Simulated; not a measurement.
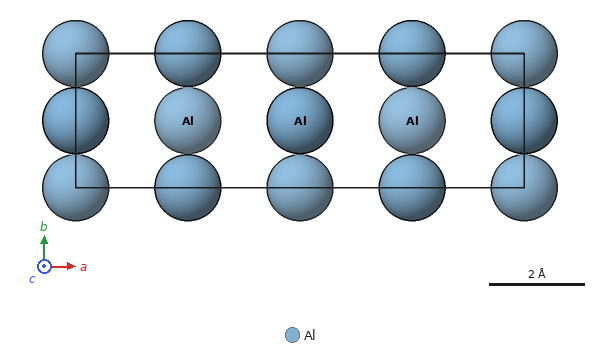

Fig. 1: The structure as given in the input (spheres-only view of the cell of the calculation, along the c axis). An atom can appear more than once, as a periodic image.

## Single-point calculation, with input and output: Al

System: Al (8 atoms in the cell).
Method: DFT, PBE, plane waves, PAW, spin-polarised.

The structure was made by a generator, so it may or may not be a known phase. Some settings of this run were made unusual or wrong on purpose.

**The input**
```yaml
crystal:
  lattice:
    - [9.484304109, 0.0, 0.0]
    - [0.0, 2.838076545, 0.0]
    - [0.0, 0.0, 4.9407960803]
  atoms:
    - { symbol: Al, position: [0.0, 0.5, 0.8331635661] }
    - { symbol: Al, position: [0.5, 0.5, 0.8332125937] }
    - { symbol: Al, position: [0.0, 0.0, 0.3331635661] }
    - { symbol: Al, position: [0.5, 0.0, 0.3332125937] }
    - { symbol: Al, position: [0.7499992699, 0.5000010422, 0.1668119201] }
    - { symbol: Al, position: [0.2500007301, 0.4999989578, 0.1668119201] }
    - { symbol: Al, position: [0.7499992699, 0.9999989578, 0.6668119201] }
    - { symbol: Al, position: [0.2500007301, 1.0422e-06, 0.6668119201] }
basis:
  ecutwfc: 420
kpoints:
  mp_grid: { grid: [4, 14, 8] }
hamiltonian:
  xc: pbe
scf:
  occupations: { method: gaussian, width: 0.1 }
  max_iter: 75
output:
  forces: true
  eigenvalues: true
  stress: true
magnetization:
  spin_polarized: true
  initial_magnetization: 40
```

Run as:
```bash
dft run input.yaml --threads 1 --pin off --max-ram 2560MiB --backend cpu --events-out ev --progress --plain --runs-dir out
```

**The program's output**
```
Warning: the atoms were moved onto the symmetric positions of the space group found under crystal.symmetry.tolerance 1.0e-5 (fractional; no operation is sought that the atoms, as they stand in a round, miss by more than twice it, and no atom is moved by as much as it), and the run uses the moved positions. Before a round's move an operation carried an atom to 5.92e-6 Å from where it should land, the largest such distance. Atom 4 (counting from 0) moved farthest, by 2.96e-6 Å; the longest move in fractions of the cell, of whichever atom, is 0.10 of the tolerance, in 1 round. To run the atoms as typed, lower crystal.symmetry.tolerance until the operations that they miss are no longer found, or set crystal.symmetry.detect: false (a key that needs symmetry detection or time reversal refuses this as the deck is read). The positions used, in the order of the run's atom list: position: [0.0, 0.5, 0.8331635661]; position: [0.5, 0.5, 0.8332125937]; position: [0.0, 0.0, 0.3331635661]; position: [0.5, 0.0, 0.3332125937]; position: [0.7499992699, 0.5, 0.1668119201]; position: [0.2500007301, 0.5, 0.1668119201]; position: [0.7499992699, 1.0, 0.6668119201]; position: [0.2500007301, 2.4313233717987437e-17, 0.6668119201];
Engine: dft, x86_64-unknown-linux-gnu
Pseudopotentials: kind: paw
Pseudopotential: Al, paw, valence charge 3, recommended cutoff 420 eV (normal), Al.paw
Functional definition: PBE
  parameter kappa = 0.804
  parameter beta = 0.06672455060314922
  exchange = pbe_x(kappa = kappa, mu = beta*pi^2/3)
  correlation = pbe_c(beta = beta)
Crystal: 8 atoms, lattice volume = 132.992 Å³
Basis set: ecut = 420 eV, 2631 PW (Γ), exchange–correlation on 128×40×72 points (8 copies of the dense FFT grid, shifted against one another)
Bands: 40, of which v1, the nominal top of the filled ones, is band 12 counted from 1 (11 counted from 0)
Symmetry: 8 space group operations
Space group: Amm2 (ITA 38), of the structure as read, at distance tolerance 5.1e-5 Å
Magnetic group: BNS 38.187 (UNI 285), of the structure as read, at distance tolerance 5.1e-5 Å
k-points: 120 of 448 (time reversal used)
Non-local potential: Al, projectors of the file, l = 0: 2, l = 1: 2, l = 2: 1
PAW form: soft (Blöchl's): semilocal exchange-correlation on the pseudo side does not see the compensation charge
PAW one-centre angular grid: Al, 110 points (default); XC on 64 Gauss nodes
Initial density: superposition of atomic densities (chi_scale 0.1, normalization cell)
Starting moments: Σ|m| = 40 μB on 8 of 8 sites
Initial wavefunctions: pseudopotential atomic-orbital guess
Functional: x = pbe(κ = 0.804, μ = 0.2195149727645171), c = pbe(β = 0.06672455060314922)
iter 1 solved again at ethr=1.81e-3 eV; its pass at ethr=3.10e-3 eV (dr2=4.33e-1 eV) is discarded
SCF iter   1: F=—  HF=-4286.083203 eV  |F-HF|=—  |Δ(HF+E_count)|=         —  Δρ=6.72e-2 (↑6.72e-2 ↓6.56e-2)  dr2=4.33e-1  dr2_m=5.28e0  M=5.642 μB ∫|m|=5.642 μB  β_m=0.30  ethr=1.81e-3  ⟨swp⟩=2.1  Hψ=73031  notcnv=0
preconditioner: auto → Kerker (q_TF=auto, 2.051 Å⁻¹)  [metal: Δε(μ)=0.003 eV  Ē_g=11.599 eV  σ=0.100 eV  W_gap=0.02  n_scr=16 (ndim 8)  ℏωp=15.8 eV  f_vac=0.000  D(μ)=4.02/eV (n_scr^D=22)]
spin=Collinear: Kerker preconditioning applied to the charge; magnetization (m = ρ↑ − ρ↓) channel mixes plain (no charge-response kernel on spin).
SCF iter   2: F=—  HF=-4290.669876 eV  |F-HF|=—  |Δ(HF+E_count)|=    4.59e0  Δρ=5.09e-2 (↑5.09e-2 ↓4.95e-2)  dr2=3.85e-1  dr2_m=2.99e0  M=4.606 μB ∫|m|=4.606 μB  β_m=0.30  ethr=1.81e-3  ⟨swp⟩=2.6  Hψ=18621  notcnv=0  defer=44
SCF iter   3: F=—  HF=-4294.478364 eV  |F-HF|=—  |Δ(HF+E_count)|=    3.81e0  Δρ=3.75e-2 (↑3.75e-2 ↓3.73e-2)  dr2=3.46e-3  dr2_m=1.70e0  M=3.525 μB ∫|m|=3.525 μB  β_m=0.30  ethr=1.61e-3  ⟨swp⟩=2.3  Hψ=17588  notcnv=0  defer=74
SCF iter   4: F=—  HF=-4296.596887 eV  |F-HF|=—  |Δ(HF+E_count)|=    2.12e0  Δρ=2.92e-2 (↑2.92e-2 ↓2.91e-2)  dr2=4.63e-3  dr2_m=1.04e0  M=2.733 μB ∫|m|=2.733 μB  β_m=0.30  ethr=1.44e-5  ⟨swp⟩=2.0  Hψ=18727  notcnv=0  defer=260
SCF iter   5: F=—  HF=-4297.862884 eV  |F-HF|=—  |Δ(HF+E_count)|=    1.27e0  Δρ=2.30e-2 (↑2.30e-2 ↓2.29e-2)  dr2=5.72e-3  dr2_m=6.42e-1  M=2.059 μB ∫|m|=2.059 μB  β_m=0.30  ethr=1.44e-5  ⟨swp⟩=2.0  Hψ=15488  notcnv=0  defer=396
SCF iter   6: F=—  HF=-4298.633592 eV  |F-HF|=—  |Δ(HF+E_count)|=   7.71e-1  Δρ=1.78e-2 (↑1.78e-2 ↓1.77e-2)  dr2=5.08e-3  dr2_m=3.83e-1  M=1.620 μB ∫|m|=1.620 μB  β_m=0.30  ethr=1.44e-5  ⟨swp⟩=2.0  Hψ=15292  notcnv=0  defer=420
SCF iter   7: F=—  HF=-4299.085991 eV  |F-HF|=—  |Δ(HF+E_count)|=   4.52e-1  Δρ=1.37e-2 (↑1.37e-2 ↓1.37e-2)  dr2=9.60e-4  dr2_m=2.29e-1  M=1.278 μB ∫|m|=1.278 μB  β_m=0.30  ethr=1.44e-5  ⟨swp⟩=2.0  Hψ=13364  notcnv=0  defer=420
Mixer restart at iter 7: flushing history
spin-set hold released at iteration 7 (site moments contracting): the magnetisation degrees of freedom join the quasi-Newton model from the next iteration; the mixer history was flushed
SCF iter   8: F=—  HF=-4299.354040 eV  |F-HF|=—  |Δ(HF+E_count)|=   2.68e-1  Δρ=1.08e-2 (↑1.08e-2 ↓1.07e-2)  dr2=7.07e-4  dr2_m=1.41e-1  M=0.977 μB ∫|m|=0.977 μB  β_m=0.60  ethr=4.00e-6  ⟨swp⟩=2.0  Hψ=12080  notcnv=0  defer=421
SCF iter   9: F=—  HF=-4299.773199 eV  |F-HF|=—  |Δ(HF+E_count)|=   4.19e-1  Δρ=6.44e-4 (↑6.44e-4 ↓6.44e-4)  dr2=1.57e-4  dr2_m=4.77e-4  M=0.051 μB ∫|m|=0.052 μB  β_m=0.78  ethr=2.95e-6  ⟨swp⟩=2.2  Hψ=18514  notcnv=0  defer=470
SCF iter  10: F=—  HF=-4299.774728 eV  |F-HF|=—  |Δ(HF+E_count)|=   1.53e-3  Δρ=1.05e-4 (↑1.05e-4 ↓9.20e-5)  dr2=1.89e-5  dr2_m=8.42e-6  M=0.001 μB ∫|m|=0.007 μB  β_m=0.89  ethr=6.56e-7  ⟨swp⟩=2.0  Hψ=12001  notcnv=0  defer=470
SCF iter  11: F=—  HF=-4299.774975 eV  |F-HF|=—  |Δ(HF+E_count)|=   2.47e-4  Δρ=2.19e-5 (↑2.19e-5 ↓1.96e-5)  dr2=3.13e-7  dr2_m=4.68e-7  M=0.001 μB ∫|m|=0.002 μB  β_m=0.94  ethr=7.88e-8  ⟨swp⟩=2.0  Hψ=12085  notcnv=0  defer=506
SCF iter  12: F=—  HF=-4299.774977 eV  |F-HF|=—  |Δ(HF+E_count)|=   1.96e-6  Δρ=4.17e-6 (↑3.68e-6 ↓4.17e-6)  dr2=6.01e-9  dr2_m=1.77e-8  M=-0.000 μB ∫|m|=0.000 μB  β_m=0.97  ethr=4.17e-10  ⟨swp⟩=8.8  Hψ=47126  notcnv=0
SCF iter  13: F=—  HF=-4299.774977 eV  |F-HF|=—  |Δ(HF+E_count)|=   5.86e-8  Δρ=6.00e-7 (↑4.10e-7 ↓6.00e-7)  dr2=1.65e-10  dr2_m=2.92e-10  M=-0.000 μB ∫|m|=0.000 μB  β_m=0.99  ethr=2.50e-11  ⟨swp⟩=3.0  Hψ=16450  notcnv=0
SCF iter  14: F=-4299.774977 eV  HF=-4299.774977 eV  |F-HF|=1.27e-11  |Δ(HF+E_count)|=   1.38e-9  Δρ=6.40e-8 (↑5.12e-8 ↓6.40e-8)  dr2=1.95e-12  dr2_m=3.70e-12  M=-0.000 μB ∫|m|=0.000 μB  ethr=1.00e-12  ⟨swp⟩=2.0  Hψ=13488  notcnv=0
SCF 1 converged in 14 iterations: F = -4299.774977 eV  dr2 = 1.95e-12
  greatest PAW one-centre occupation: 0.453 electrons in one spin orbital (limit 2), on the Al atom at site 3 (counted from 0), in its partial waves of l = 0
```

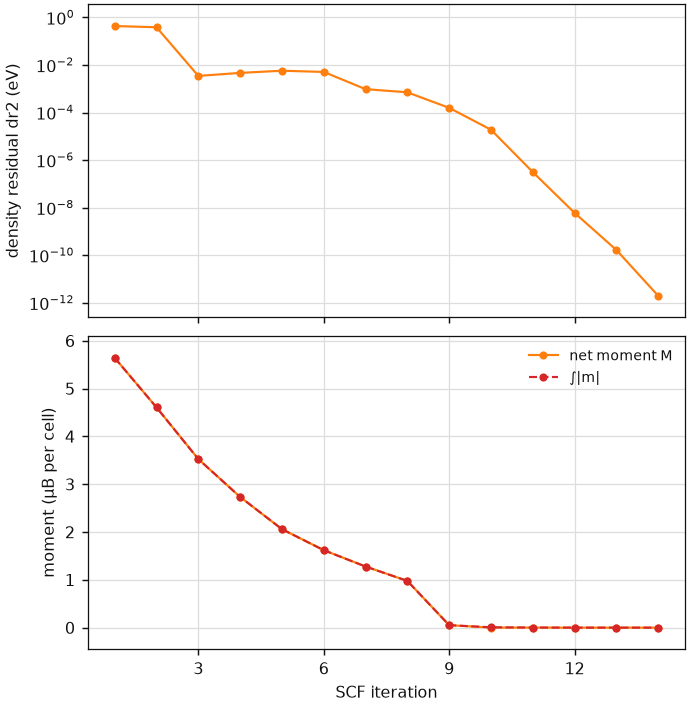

Fig. 2: Convergence of the self-consistent field: density residual dr2 and magnetic moment against the SCF iteration. The residual falls almost steadily, with no more than small rises. The net moment goes from 5.6 to 0.0 μB per cell, and ∫|m| falls to zero.

```
WARN: the starting moments were not kept: the SCF closed with an absolute magnetisation of 7.2e-6 μB, where they sum to 40 μB in size (8 sites). That is at most 0.1 of that sum. Measured as dr2_m measures the in/out step, that magnetisation stands 1.3e-12 eV from none, at or under the dr2_threshold of 1.0e-7 eV: it is no larger than a step whose dr2_m would equal this threshold. The system may hold no moment; this SCF shows only that its start led to no more than that. To try another start: raise the starting moments (crystal.atoms[].spin, magnetization.per_species, magnetization.initial_magnetization, or on a non-collinear deck that types none of these the spinor_matrix: blocks that start its atoms; where the total moment is fixed, keep their sum and leave initial_magnetization as it is; typed ones take the place of any that the run laid by itself, positive ones on a crystal's lanthanoids without a Hubbard term where scf.initial_density.shell_occupations: [] is typed) or, if the notice of its spin-set hold's release reads "site moments contracting" or "site moments show no strong build", lengthen the hold (scf.mixing.spin_hold: { on: { confirm: 4 } }). Each may lead to a state that holds a moment. A second SCF, from the converged charge density, with the starting moments and any scf.initial_density.shell_occupations laid on it anew, would have followed, and was not run: the deck does not ask for one (magnetization.retry_lost_moments is false, the default). To let it run, set magnetization.retry_lost_moments: true and run the deck again, where that key's refused combinations let it; where memory then withholds it, that run's warning says so.
SCF converged after 14 iterations
Magnetization: -0.0000 μB (12.0000 up, 12.0000 down)
Absolute magnetization: 0.0000 μB (∫|ρ↑−ρ↓|, with the PAW one-centre terms)
Spin contamination: 0.0000 ħ² per cell (⟨S²⟩ above its minimum at these occupations)
Per-site moments (μB) at R_I (Å): [(-1.8437335696625835e-8, 1.1707065748124998), (-1.829930035726528e-8, 1.1707065748124998), (-1.8437335706741397e-8, 1.1707065748124998), (-1.8299300367421082e-8, 1.1707065748124998), (-1.8282075407235222e-8, 1.1707065748124998), (-1.8282075405942147e-8, 1.1707065748124998), (-1.8282075416348757e-8, 1.1707065748124998), (-1.828207541754759e-8, 1.1707065748124998)]
Free energy (F): -4299.774977 eV
Harris-Foulkes:  -4299.774977 eV  (|F-HF|=1.27e-11)
Internal energy: -4299.759740 eV  (E = F + TS)
E sigma→0 (E₀):  -4299.767359 eV
Entropy (-TS):   -0.015237 eV (-1.905 meV/atom)
Fermi energy:    7.870542 eV
--- Per-component energies (eV) ---
  E_band       = 83.348125
  E_kinetic    = 181.005495
  E_local      = 78.156765  (includes V_loc(G=0)·N_el)
  E_nonlocal   = 82.936069
  E_hartree    = 0.770138
  E_xc         = -317.473988
  E_vxc        = -231.110126  (∫ρ·V_xc dr)
  E_paw        = -3738.554779  (= ΣΔE_a)
  E_vpaw       = -29.180334  (= ΣTr[D̂ρ^β])
  E_aug_tail   = -0.000018  (compensation charges beyond the density's cutoff)
  E_ewald      = -586.599422
  E_smearing   = -0.015237  (= −TS)
  E_closure    = 0.000000  (closes the sum)
  Σ components = -4299.774977   (vs F -4299.774977, Δ=0.00e0)
--- Forces (eV/Å), atoms counted from 1 ---
  atom   1  Al    -0.00000000     0.00000000    -0.00000641
  atom   2  Al    -0.00000000     0.00000000    -0.00014650
  atom   3  Al    -0.00000000     0.00000000    -0.00000641
  atom   4  Al    -0.00000000     0.00000000    -0.00014650
  atom   5  Al     0.00003172    -0.00000000     0.00007646
  atom   6  Al    -0.00003172    -0.00000000     0.00007646
  atom   7  Al     0.00003172    -0.00000000     0.00007646
  atom   8  Al    -0.00003172    -0.00000000     0.00007646
  max |Σ_I F_I| component: 1.94e-10 eV/Å
--- Stress (GPa, compression-positive) ---
        0.001996      -0.000000      -0.000000
       -0.000000       0.005939       0.000000
       -0.000000       0.000000       0.004994
  P = ⅓ Tr σ = 0.0043 GPa (0.043 kbar)
--- Band table (eV; the first three rows and the last of 240) ---
  k-point 0 ↑: bands = ["-3.2126", "-1.5772", "-1.5772", "2.6218", "2.8058", "3.2076", "3.2428", "3.9753", "3.9753", "4.6591", "4.6591", "8.4328", "8.7771", "9.3234", "9.4197", "10.9118", "10.9118", "13.7643", "15.1626", "15.1626", "15.3694", "15.3973", "15.3973", "16.2696", "16.2696", "18.6277", "18.7455", "18.7749", "18.7749", "18.9344", "19.0765", "19.2967", "19.4577", "19.5839", "19.7612", "19.7612", "19.8883", "19.8883", "20.6067", "20.6067"]
  k-point 1 ↑: bands = ["-3.1180", "-1.4836", "-1.4836", "1.3481", "2.9177", "2.9177", "3.2956", "3.3356", "4.2265", "5.8826", "5.8826", "7.4831", "7.7900", "10.4481", "10.5695", "10.9919", "10.9919", "13.8443", "14.8176", "14.8176", "15.2426", "15.2426", "15.4688", "16.6442", "16.6442", "16.7374", "17.6922", "18.1550", "18.1550", "18.7570", "19.0403", "19.0403", "19.2237", "19.2237", "19.3664", "19.5474", "20.2855", "20.3081", "20.6656", "20.6656"]
  k-point 2 ↑: bands = ["-2.8344", "-1.2031", "-1.2031", "0.1542", "1.7492", "1.7492", "3.5595", "3.6128", "5.6861", "6.3666", "6.9039", "7.5454", "7.5454", "11.2253", "11.2253", "12.0882", "12.1113", "13.9325", "13.9325", "14.0842", "14.4086", "15.4825", "15.4825", "15.7702", "15.9108", "15.9108", "16.6504", "17.1258", "17.1258", "17.8823", "18.0303", "18.0303", "19.5755", "19.8157", "19.8402", "19.9331", "19.9331", "20.1740", "20.3554", "20.3554"]
  k-point 119 ↓: bands = ["3.0664", "3.0664", "3.0664", "3.0664", "3.2150", "3.2150", "3.2150", "3.2150", "6.2843", "6.2843", "6.2844", "6.2844", "6.3991", "6.3991", "6.3992", "6.3992", "12.2967", "12.2967", "12.2967", "12.2967", "12.4435", "12.4435", "12.4436", "12.4436", "13.9741", "13.9741", "13.9742", "13.9742", "15.6351", "15.6351", "15.6352", "15.6352", "16.7806", "16.7806", "16.7807", "16.7807", "18.7153", "18.7153", "18.7153", "18.7153"]
```

**Outcome**

```json
{"quantity": "outcome", "value": "converged"}
{"quantity": "space group (tolerance 0.01 Å)", "value": "Cmcm (63)"}
{"quantity": "electrons treated", "value": "24"}
{"quantity": "free energy", "value": "−4299.7750 eV"}
{"quantity": "Fermi energy", "value": "7.871 eV"}
{"quantity": "gap on the k-point mesh", "value": "none (metallic)"}
{"quantity": "net moment of the cell", "value": "0.00 μB"}
{"quantity": "integrated absolute moment", "value": "0.00 μB"}
{"quantity": "pressure", "value": "0.00 GPa"}
{"quantity": "largest force (length of the vector)", "value": "under 0.001 eV/Å"}
{"quantity": "hardware", "value": "1 thread of Intel Xeon @ 2.50GHz (Skylake/Cascade Lake), 189 GiB of memory available, shared host"}
{"quantity": "wall time", "value": "4.6 min"}
{"quantity": "peak memory", "value": "1.1 GiB"}
```

**Notes**

This input holds a deliberate fault: a spin that needn't suit the system (`magnetization`). It hardly changed the energy here: the run converged to that of the sound run within 1 meV per atom. Warnings of the run: starting moments were lost or changed; the structure was made exactly symmetric.
